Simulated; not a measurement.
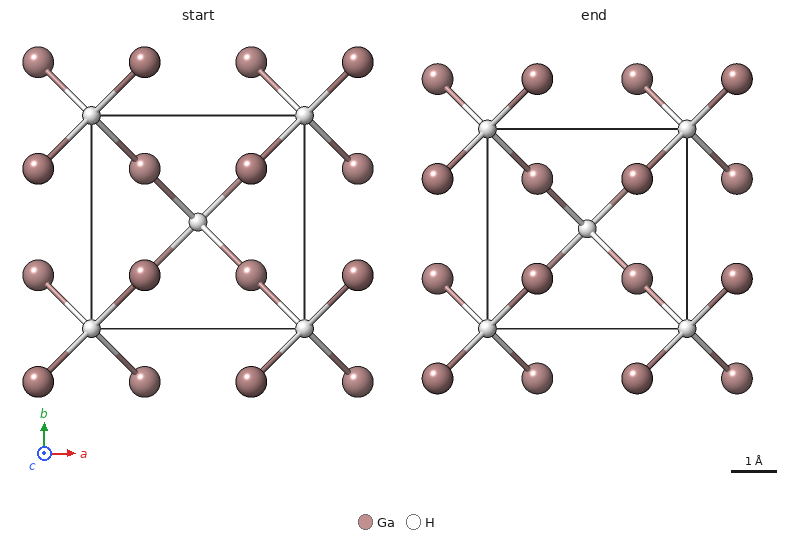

The structure of crystalline Ga₂H (a generated structure, set up in Pn-3m) (coarse preliminary run) before (left) and after (right) a relaxation, at one scale.

A ball-and-stick model of the cell of the calculation, seen along the c axis.

These are results of DFT PBE, scalar-relativistic, plane waves, PAW, not measurements. Settings: plane-wave cutoff 420 eV; k-point mesh 4 × 4 × 4; occupations gaussian; smearing width 0.1 eV; no spin polarisation; cell and atoms relaxed; force threshold 0.04 eV/Å; at most 70 steps.

Summarise the run.

The atoms keep their places relative to the cell (all moves are under 0.005 Å). The volume changes by −17.8 %, with a = b = c 4.766 → 4.464 Å (−6.3 %). Among the contacts that change: Ga–H 2.064 → 1.933 Å. The space group stays Pn-3m (No. 224). The energy falls by 0.408 eV per cell of the calculation in 2 accepted moves (4 points after the start). All forces vanish by symmetry, so only the cell relaxes. The pressure goes from −4.93 to −0.27 GPa. The line search rejected the trial step at point 2 of the run, counted from 0. The SCF was repeated once at an unchanged geometry on a basis and grid sized afresh for the cell, which shifted the energy by 7.6 meV per cell of the calculation at most.

Run time: the PBE cell relaxation behind this (6 atoms in its input) took 22 s on one thread of Arm Neoverse N1, with a peak memory of 0.38 GiB. Command: `dft run input.yaml --threads 1 --pin off --max-ram 2048MiB --backend cpu --events-out ev --progress --plain --runs-dir out`. The host was shared, so the time is rough. The program was a development build.
